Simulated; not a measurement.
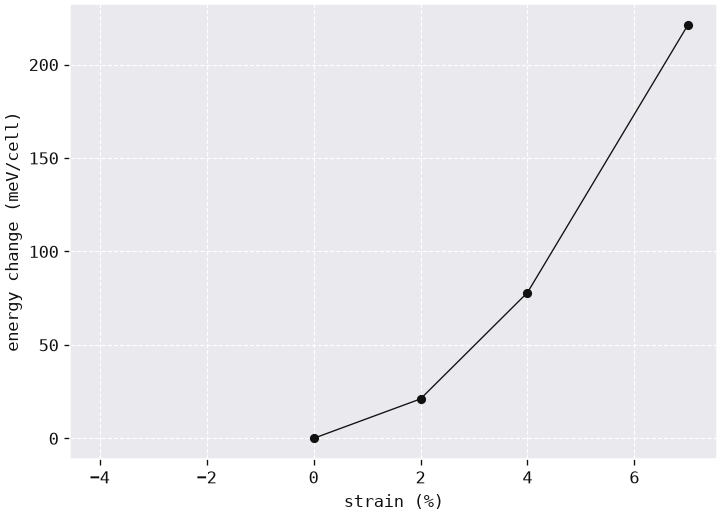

The picture above shows the energy change against strain for NbTe₂ (a slab or sheet, periodic in two directions).

The given structure:
```
CELL_PARAMETERS angstrom
3.59420 0.00000 0.00000
-1.79710 3.11270 0.00000
0.00000 0.00000 32.00000
ATOMIC_POSITIONS crystal
Nb 0.00000 0.00000 0.50000
Te 0.33333 0.66667 0.55864
Te 0.66667 0.33333 0.44136
```

Computed with an electronic-structure code: a free-standing sheet under strain in its plane, atoms relaxed at each strain, energy counts from the given unstrained cell, the sheet is isolated along c, plane waves with PAW datasets, Γ-centred k mesh. Level: PBE with D3(BJ), no spin polarisation.

- wave cutoff: 420 eV
- k mesh: 15×15×1
- occupations: Gaussian
- smearing width: 0.1 eV
- boundary: isolated
- strain kind: biaxial

The points at strain −4 % and −2 % are left out of the plot. What values does the calculation give there?

| strain (%) | energy change (meV/cell) |
| --- | --- |
| −4 | 101 |
| −2 | 23 |

Wall times with 3 atoms in the input: PBE+D3(BJ) relaxation (5 runs), 59 to 80 s each; PBE+D3(BJ) cell relaxation, 86 s. They ran on one thread (processor not recorded). Each time covers all that its run computed. The program was a development build.
